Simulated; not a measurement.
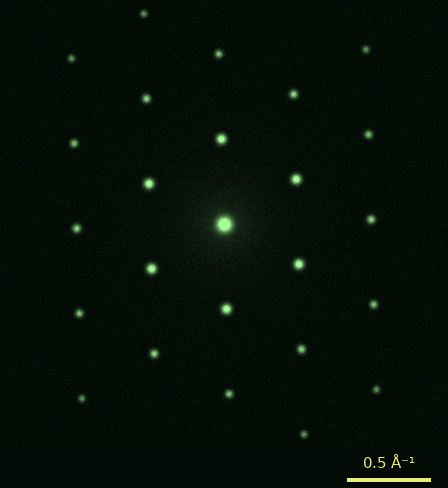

The pattern is a kinematic simulation for 100 kV electrons (no multiple scattering; isotropic B = 0.3 Å²).

Phase: Co, space group P6/mmm (No. 191), a = 3.90 Å, c = 2.40 Å (hexagonal axes). Structure: the geometry relaxed with DFT, PBEsol, plane waves (420 eV) with PAW, scalar-relativistic; the starting structure was generated, so it need not be a known form of this composition.

Q: Measure the pattern against the scale bar and name the zone.

A: The spots form a hexagonal net with both shortest vectors at d = 1.95 Å, 60.0° apart. They index as 2 -1 0 and 1 1 0, so the zone axis is [001]. The zone [211] gives nearly the same net, so geometry alone does not settle it; this pattern was computed for [001].

Q: List the strongest reflections.

A: Strongest reflections with d > 0.80 Å, one of each family (|F|² from tabulated Gaussian fits of the electron scattering factors, times a small damping for the curvature of the Ewald sphere):

```
   hkl  d (Å)  I (strongest = 100)
2 -1 0  1.951                  100
 3 0 0  1.127                   30
4 -2 0  0.976                   20
```

Run time: the PBEsol relaxation behind this (3 atoms in its input) needed 49 s of wall time on 2 threads of Arm Neoverse V1, with a peak memory of 0.42 GiB. Launch command: `dft run input.yaml --threads 2 --pin off --max-ram 5120MiB --backend cpu --events-out ev --progress --plain --runs-dir out`. The host was shared with other jobs. The program was a development build.
